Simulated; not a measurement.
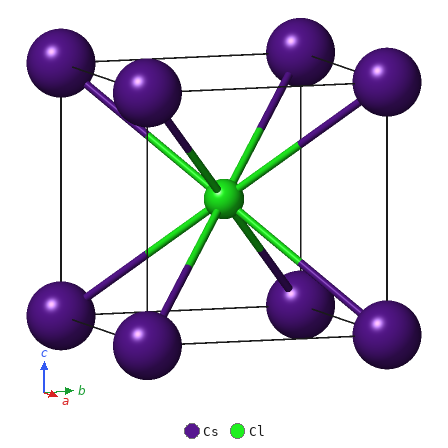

System: CsCl, space group Pm-3m (No. 221) (cell built by us, not taken from a database). The picture shows the conventional cell.

Input of the run:
```
crystal:
  lattice:
    - [4.068348682, 0.0, 0.0]
    - [0.0, 4.068348682, 0.0]
    - [0.0, 0.0, 4.068348682]
  atoms:
    - { symbol: Cs, position: [0.0, 0.0, 0.0] }
    - { symbol: Cl, position: [0.5, 0.5, 0.5] }
basis:
  ecutwfc: 420
  ecutrho_ratio: 4
kpoints:
  mp_grid: { grid: [6, 6, 6] }
hamiltonian:
  xc: pbesol
scf:
  occupations: { method: gaussian, width: 0.05 }
output: {}
phonons:
  method: fd
  supercell: [2, 2, 2]
  qpath:
    path:
      - [[0.0, 0.0, 0.0], [0.0, 0.5, 0.0], [0.5, 0.5, 0.0], [0.0, 0.0, 0.0], [0.5, 0.5, 0.5], [0.0, 0.5, 0.0]]
      - [[0.5, 0.5, 0.5], [0.5, 0.5, 0.0]]
    npoints: 6
  temperatures: { t_min: 0, t_max: 1000, t_step: 100 }
```

Launched with:
```bash
dft run input.yaml --threads 4 --pin off --max-ram 8192MiB --backend cpu --events-out ev --progress --plain --runs-dir out
```

How it was computed, with an electronic-structure code: plane-wave density functional theory, PAW datasets, Gaussian smearing 0.05 eV: harmonic lattice thermodynamics at fixed volume from displacements in the supercell given; kB is Boltzmann's constant. Level: PBEsol, no spin polarisation.

| setting | value |
| --- | --- |
| PAW set | soft_2 |
| wave cutoff | 420 eV |
| k mesh of unit cell | 6×6×6 |
| supercell | (2, 2, 2) |

Describe the result: the phonon free energy, phonon entropy and phonon heat capacity against temperature. The temperature takes the values 100, 200, 300, 400, 500, 600, 700, 800, 900, 1000 K.

The phonon free energy falls from 3 meV/atom at temperature 100 K to −585 meV/atom at 1000 K. The phonon entropy rises from 3.062 kB/atom at temperature 100 K to 9.788 kB/atom at 1000 K. The phonon heat capacity rises from 2.653 kB/atom at temperature 100 K to 2.996 kB/atom at 1000 K. The zero point phonon energy is 14.9 meV/atom.

| temperature (K) | phonon free energy (meV/atom) | phonon entropy (kB/atom) | phonon heat capacity (kB/atom) |
| --- | --- | --- | --- |
| 100 | 3 | 3.062 | 2.653 |
| 200 | −33 | 5.006 | 2.905 |
| 300 | −82 | 6.196 | 2.957 |
| 400 | −139 | 7.049 | 2.976 |
| 500 | −202 | 7.715 | 2.984 |
| 600 | −271 | 8.259 | 2.989 |
| 700 | −345 | 8.720 | 2.992 |
| 800 | −421 | 9.120 | 2.994 |
| 900 | −502 | 9.472 | 2.995 |
| 1000 | −585 | 9.788 | 2.996 |

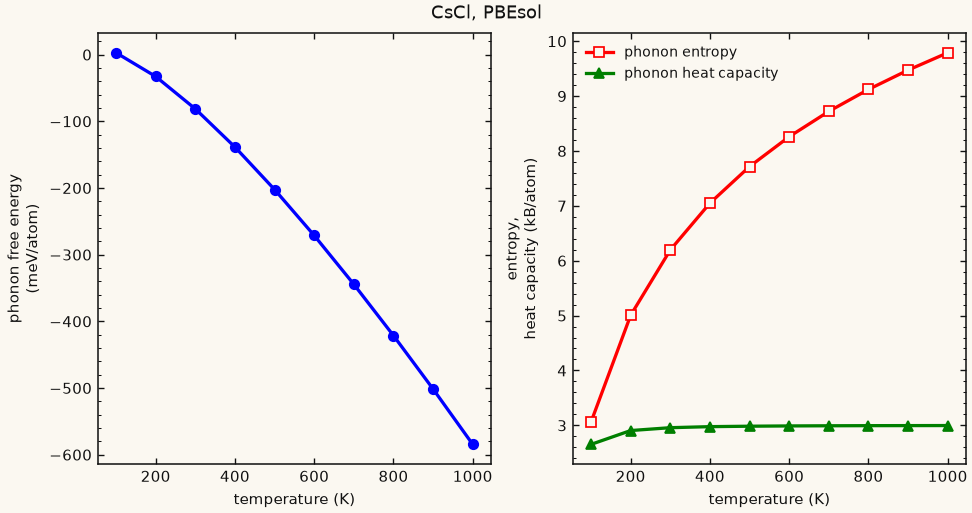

The PBEsol phonon run behind this needed 6 s on 4 threads of AMD EPYC 9R45 (Zen 5), with a peak memory of 1.3 GiB. The host was shared, and the program was a development build.
